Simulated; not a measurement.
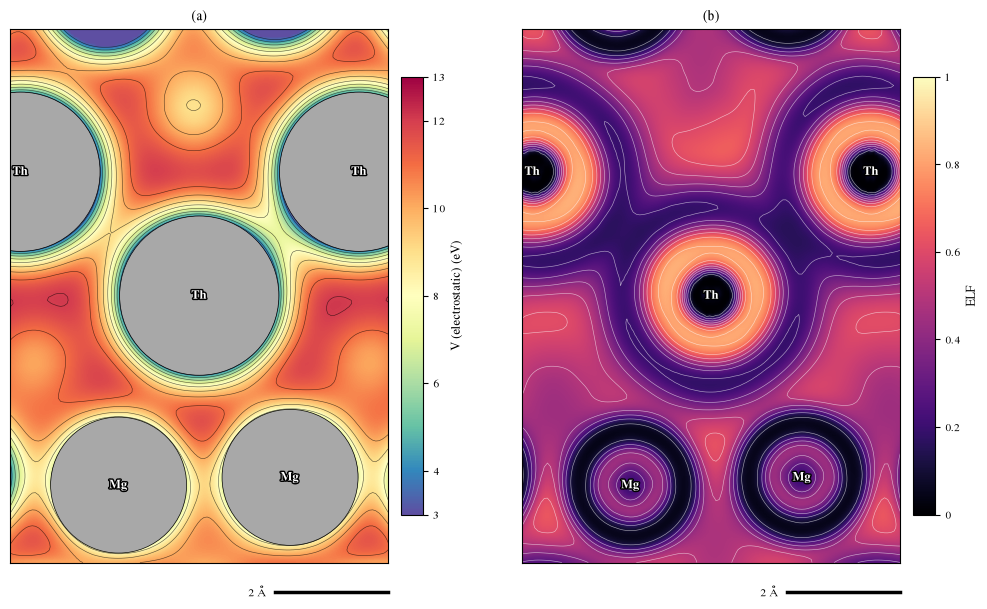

ThMg₂. (a) electrostatic potential (local pseudopotential plus Hartree) felt by an electron; (b) ELF on the (011̄) plane of the conventional cell. Grey discs cover the atomic cores in the potential map.

Space group P1; a generated structure, not necessarily the stable one; not relaxed (largest force 0.4 eV/Å).

Computed with DFT, PAW plane waves, PBE.

In a PAW calculation such maps are meaningful between the atoms, not at the nuclei.

```
CELL_PARAMETERS angstrom
0.08662 -4.26714 4.15279
-4.31582 0.12911 4.19528
-4.28766 -4.28148 -0.10096
ATOMIC_POSITIONS crystal
Th 0.99927 0.00440 0.99380
Th 0.23110 0.25655 0.24313
Mg 0.62350 0.61445 0.13560
Mg 0.62918 0.13123 0.61871
Mg 0.61940 0.62223 0.64044
Mg 0.12830 0.61225 0.61907
```

### Interpret the plot.

The section cuts through Th and Mg sites.
Th–Th (3.56 Å): the ELF is about 0.15 at the midpoint; no localised pair shows between them.
Mg–Mg (3.02 Å): the ELF reaches about 0.55 near the midpoint.
The features right at Th lie inside the PAW spheres, where the map follows smoothed inner orbitals and isn't to be read closely.
Outside the cores the potential energy rises away from the atoms and is highest about 1.9 Å from the nearest atoms; its zero is arbitrary.

The run behind this (6 atoms in its input) needed 23 s on 2 threads (processor not recorded). The program was a development build.
